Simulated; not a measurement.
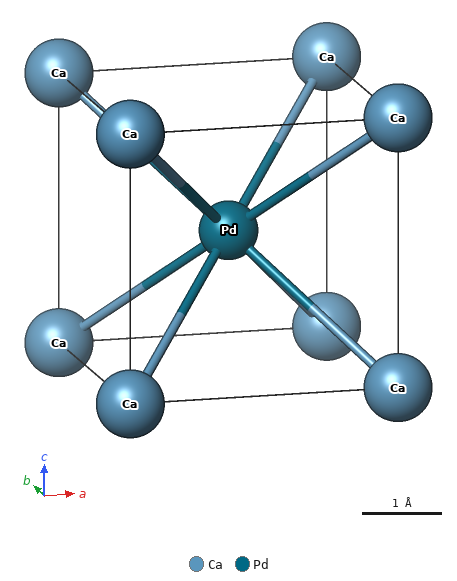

Phonons of solid CaPd (a generated structure), space group Pm-3m (No. 221), at the zone centre. A ball-and-stick model of the cell of the calculation, seen slightly off an axis.

These are results of an electronic-structure code, DFT PBE, scalar-relativistic, plane waves, PAW, not measurements. Set-up: plane-wave cutoff 420 eV; k-point mesh 16 × 16 × 16; occupations fermi dirac; smearing width 0.15 eV; no spin polarisation.

The frequencies depend somewhat on the k-mesh and the smearing.

**Which optical modes does it have, at what frequencies, and is it stable there?**

The calculation's cell holds 2 atoms, so there are 3 optical modes, in 1 level. The optical modes span T₁u. No level is unstable.

| level | symmetry | frequency (cm⁻¹) | activity |
| --- | --- | --- | --- |
| 1 | T₁u | 150 | infrared-active |

In this calculation the crystal has no gap, so free carriers would screen its infrared response.

The modes drawn as arrows (one member of each degenerate set):

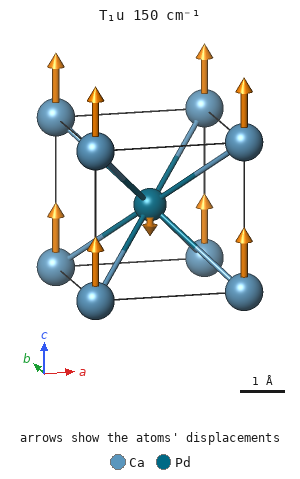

The PBE phonon run behind this took 5.6 min of wall time on one thread of Arm Neoverse V1, with a peak memory of 1.4 GiB. Launch command: `dft run input.yaml --threads 1 --pin off --max-ram 2048MiB --backend cpu --events-out ev --progress --plain --runs-dir out`. The host was shared, so the time is rough. The program was a development build.
